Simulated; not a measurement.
**Si: geometry relaxation (part 2 of 2)**

Si (R-3m, 6 atoms in the cell); DFT PBE, scalar-relativistic, plane waves, PAW, no spin polarisation; cutoff 420 eV, 12×12×12 k-mesh, Gaussian smearing of 0.1 eV. The structure was made by a generator, so it may or may not be a known phase.

Geometry of the input (Å; fractional positions):
```
3.1236  1.8034  3.4539
-3.1236  1.8034  3.4539
0.0000  -3.6068  3.4539
Si 0.1381  0.1381  0.5544
Si 0.5544  0.1381  0.1381
Si 0.1381  0.5544  0.1381
Si 0.4456  0.8619  0.8619
Si 0.8619  0.8619  0.4456
Si 0.8619  0.4456  0.8619
```

```
basis re-selected at this cell: Δ(F+E_penalty+E_count) = -1.518e-5 eV, ΔP = +0.000 GPa vs the last step (what re-selecting the basis moved, of the pressure what is left beyond the Pulay correction that the steps carried, after the strain that the cell walked since its last selection, with what the two solves' SCF thresholds leave and, on support functions, any second-order correction that the steps lacked; it is no measure of the basis error at this ecutwfc). This SCF's stress stands 1.91e-2 GPa from its target on what of the cell is left free (relax.cell.stress_tol is 5.00e-2 GPa) and its largest allowed force component is 1.61e-3 eV/Å (relax.f_tol is 1.00e-2 eV/Å): within both
SCF converged after 5 iterations
Free energy (F): -3812.681096 eV
Harris-Foulkes:  -3812.681096 eV  (|F-HF|=9.09e-13)
Internal energy: -3812.669877 eV  (E = F + TS)
E sigma→0 (E₀):  -3812.675487 eV
Entropy (-TS):   -0.011218 eV (-1.870 meV/atom)
Fermi energy:    6.863939 eV
--- Per-component energies (eV) ---
  E_band       = 36.601015
  E_kinetic    = 239.468972
  E_local      = -152.844489  (includes V_loc(G=0)·N_el)
  E_nonlocal   = 154.875244
  E_hartree    = 44.132081
  E_xc         = -330.792275
  E_vxc        = -279.902120  (∫ρ·V_xc dr)
  E_paw        = -3074.969264  (= ΣΔE_a)
  E_vpaw       = -13.260780  (= ΣTr[D̂ρ^β])
  E_aug_tail   = 0.000039  (compensation charges beyond the density's cutoff)
  E_ewald      = -692.540185
  E_smearing   = -0.011218  (= −TS)
  E_closure    = 0.000000  (closes the sum)
  Σ components = -3812.681096   (vs F -3812.681096, Δ=0.00e0)
--- Forces (eV/Å), atoms counted from 1 ---
  atom   1  Si    -0.00000000     0.00005729    -0.00161008
  atom   2  Si    -0.00004962    -0.00002865    -0.00161008
  atom   3  Si     0.00004962    -0.00002865    -0.00161008
  atom   4  Si     0.00004962     0.00002865     0.00161008
  atom   5  Si     0.00000000    -0.00005729     0.00161008
  atom   6  Si    -0.00004962     0.00002865     0.00161008
  max |Σ_I F_I| component: 1.86e-17 eV/Å
--- Stress (GPa, compression-positive) ---
        0.019103      -0.000000       0.000000
       -0.000000       0.019103      -0.000000
        0.000000      -0.000000       0.007404
  P = ⅓ Tr σ = 0.0152 GPa (0.152 kbar)
--- Band table (eV; the first three rows and the last of 189) ---
  k-point 0: bands = ["-5.7142", "-0.7478", "-0.7478", "-0.2619", "0.0996", "0.0996", "2.5597", "3.6728", "3.6728", "4.2419", "5.8108", "5.8108", "6.5246", "7.4414", "8.0505", "9.5664", "9.8425", "9.8425"]
  k-point 1: bands = ["-5.6744", "-1.2277", "-0.7383", "-0.0990", "0.1211", "0.3798", "2.6739", "3.5390", "3.6372", "4.1425", "5.8578", "6.0370", "6.3499", "7.5734", "8.0574", "9.1214", "9.4135", "9.7964"]
  k-point 2: bands = ["-5.5554", "-1.9106", "-0.7079", "-0.0584", "0.1727", "0.9035", "2.9656", "3.2763", "3.5711", "3.9483", "5.8950", "5.9011", "6.5784", "7.8809", "8.2094", "8.5291", "9.2505", "10.0192"]
  k-point 188: bands = ["-3.6925", "-2.5536", "-1.9309", "-1.9309", "0.0981", "0.0981", "0.7139", "2.3492", "5.5031", "5.5031", "7.8071", "9.0803", "9.0803", "9.6979", "9.8044", "9.8044", "10.0283", "10.5347"]
--- Relaxed structure (4 steps of the walk, 4 accepted, 1 SCFs on fresh bases) ---
  F+E_penalty+E_count = -3812.68109568 eV   max|allowed force component| = 1.610e-3 eV/Å   (the final SCF, on the basis selected at the relaxed cell)
  cell:  # Å, volume = 116.8463 Å³
    - [3.1376280419453413, 1.8115103946505944, 3.4262694031965797]
    - [-3.1376280419453413, 1.8115103946505944, 3.4262694031965797]
    - [-6.235295091790847e-34, -3.6230207892515884, 3.426269403222804]
  atoms:
    - { symbol: Si, position: [0.13898260210315924, 0.13898260210315924, 0.5552421171814903] }
    - { symbol: Si, position: [0.5552421171814903, 0.1389826021031592, 0.13898260210315927] }
    - { symbol: Si, position: [0.1389826021031592, 0.5552421171814903, 0.13898260210315927] }
    - { symbol: Si, position: [0.4447578828185098, 0.861017397896841, 0.861017397896841] }
    - { symbol: Si, position: [0.8610173978968407, 0.8610173978968407, 0.4447578828185099] }
    - { symbol: Si, position: [0.861017397896841, 0.4447578828185098, 0.861017397896841] }
```

**Trajectory as extended XYZ (Å, eV, eV/Å), 5 frames, from step=1 to step=5**
```
6
Lattice="3.1236 1.8034 3.4539 -3.1236 1.8034 3.4539 0.0000 -3.6068 3.4539" Properties=species:S:1:pos:R:3:forces:R:3 step=1 energy=-3812.67783 pressure_GPa=0.10
Si    0.0000   -1.5013    2.8689    0.0000  -0.0085   0.0398
Si    1.3002    0.7507    2.8689    0.0074   0.0043   0.0398
Si   -1.3002    0.7507    2.8689   -0.0074   0.0043   0.0398
Si   -1.3002   -0.7507    7.4927   -0.0074  -0.0043  -0.0398
Si    0.0000    1.5013    7.4927    0.0000   0.0085  -0.0398
Si    1.3002   -0.7507    7.4927    0.0074  -0.0043  -0.0398
6
Lattice="3.1349 1.8099 3.4316 -3.1349 1.8099 3.4316 0.0000 -3.6199 3.4316" Properties=species:S:1:pos:R:3:forces:R:3 step=2 energy=-3812.68049 pressure_GPa=0.01
Si    0.0000   -1.5036    2.8568    0.0000  -0.0417   0.0157
Si    1.3021    0.7518    2.8568    0.0362   0.0209   0.0157
Si   -1.3021    0.7518    2.8568   -0.0362   0.0209   0.0157
Si   -1.3021   -0.7518    7.4379   -0.0362  -0.0209  -0.0157
Si    0.0000    1.5036    7.4379    0.0000   0.0417  -0.0157
Si    1.3021   -0.7518    7.4379    0.0362  -0.0209  -0.0157
6
Lattice="3.1387 1.8121 3.4266 -3.1387 1.8121 3.4266 0.0000 -3.6243 3.4266" Properties=species:S:1:pos:R:3:forces:R:3 step=3 energy=-3812.68105 pressure_GPa=-0.04
Si    0.0000   -1.5092    2.8550    0.0000   0.0063   0.0018
Si    1.3070    0.7546    2.8550   -0.0055  -0.0032   0.0018
Si   -1.3070    0.7546    2.8550    0.0055  -0.0032   0.0018
Si   -1.3070   -0.7546    7.4246    0.0055   0.0032  -0.0018
Si    0.0000    1.5092    7.4246    0.0000  -0.0063  -0.0018
Si    1.3070   -0.7546    7.4246   -0.0055   0.0032  -0.0018
6
Lattice="3.1376 1.8115 3.4263 -3.1376 1.8115 3.4263 0.0000 -3.6230 3.4263" Properties=species:S:1:pos:R:3:forces:R:3 step=4 energy=-3812.68108 pressure_GPa=0.01
Si    0.0000   -1.5081    2.8548    0.0000   0.0001  -0.0016
Si    1.3061    0.7541    2.8548   -0.0001   0.0000  -0.0016
Si   -1.3061    0.7541    2.8548    0.0001   0.0000  -0.0016
Si   -1.3061   -0.7541    7.4240    0.0001   0.0000   0.0016
Si    0.0000    1.5081    7.4240    0.0000  -0.0001   0.0016
Si    1.3061   -0.7541    7.4240   -0.0001   0.0000   0.0016
6
Lattice="3.1376 1.8115 3.4263 -3.1376 1.8115 3.4263 0.0000 -3.6230 3.4263" Properties=species:S:1:pos:R:3:forces:R:3 step=5 energy=-3812.68110 pressure_GPa=0.02
Si    0.0000   -1.5081    2.8548    0.0000   0.0001  -0.0016
Si    1.3061    0.7541    2.8548   -0.0001   0.0000  -0.0016
Si   -1.3061    0.7541    2.8548    0.0001   0.0000  -0.0016
Si   -1.3061   -0.7541    7.4240    0.0001   0.0000   0.0016
Si    0.0000    1.5081    7.4240    0.0000  -0.0001   0.0016
Si    1.3061   -0.7541    7.4240   -0.0001   0.0000   0.0016
```

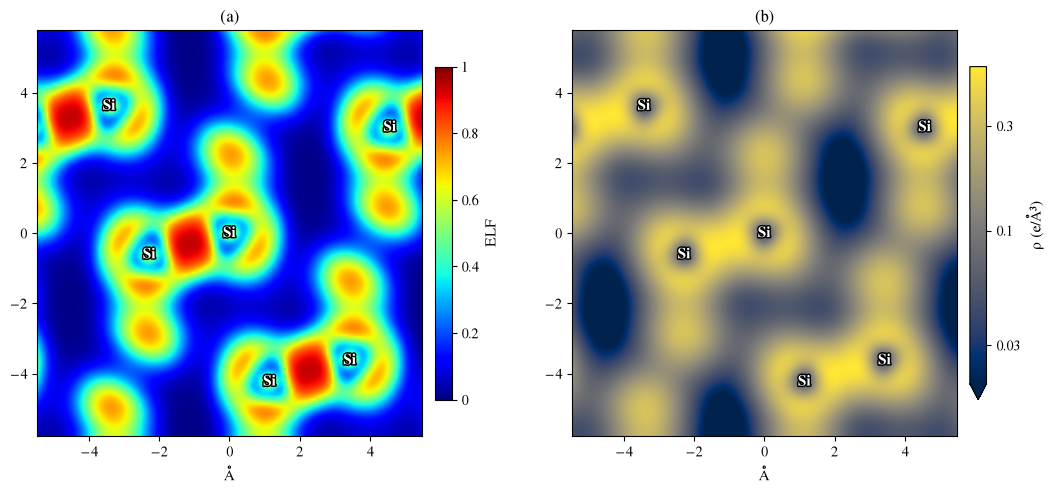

Figure 1. (a) ELF; (b) valence charge density (pseudo) on the (110) plane of the conventional cell. Atoms in the plane: Si. Away from the nuclei the density in this plane falls to 0.009 e/Å³ at its lowest. The plotted fields are those of the smooth pseudo-waves, so they aren't physical inside the PAW spheres.

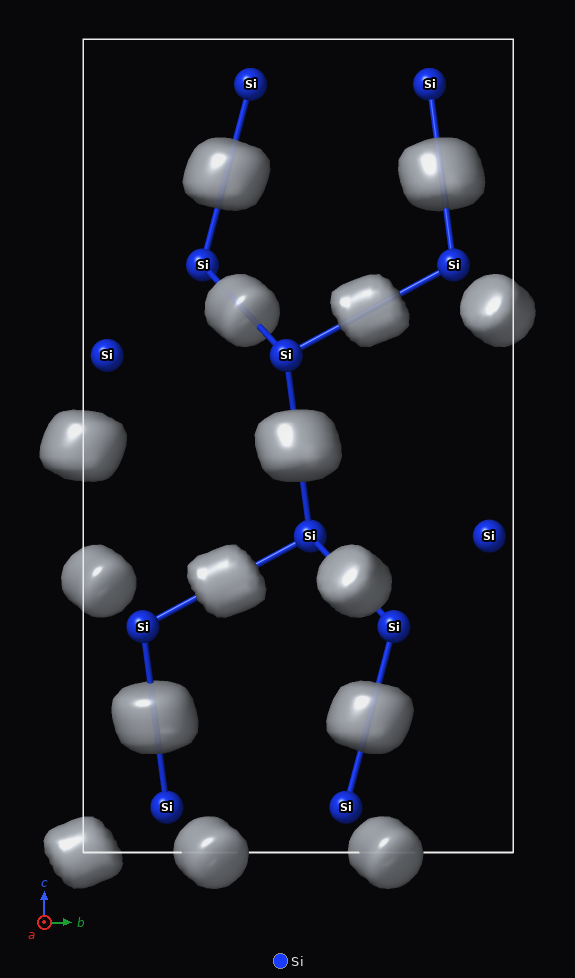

Figure 2. Isosurface of the ELF at 0.85 (grey), seen along the a axis. Core shells and regions of very low density are left out. Sticks mark near contacts. The outline is the cell set on symmetry axes. The ELF exceeds this value in 27 regions between bonded Si–Si atoms (shared pairs), counted in one cell of 18 atoms. Profiles from the grid: Si–Si (2.36 Å): the ELF peaks at about 0.95 between the atoms, which marks localised, shared-pair bonding. Si–Si (2.40 Å): the ELF peaks at about 0.90 between the atoms, as expected for localised, shared-pair bonding.

**Summary**

```json
{"quantity": "outcome", "value": "converged"}
{"quantity": "space group (tolerance 0.01 Å)", "value": "R-3m (166)"}
{"quantity": "electrons treated", "value": "24"}
{"quantity": "free energy", "value": "−3812.6811 eV"}
{"quantity": "Fermi energy", "value": "6.864 eV"}
{"quantity": "gap on the k-point mesh", "value": "none (metallic)"}
{"quantity": "pressure", "value": "0.02 GPa"}
{"quantity": "final volume", "value": "116.85 Å³"}
{"quantity": "largest force (length of the vector) at the end", "value": "0.002 eV/Å"}
{"quantity": "final cell", "value": "a = 4.987 Å, b = 4.987 Å, c = 4.987 Å, α = 77.99°, β = 77.99°, γ = 77.99°"}
{"quantity": "hardware", "value": "1 thread of Arm Neoverse V1, 24 GiB of memory available, shared host"}
{"quantity": "wall time", "value": "2.5 min"}
{"quantity": "peak memory", "value": "0.61 GiB"}
```
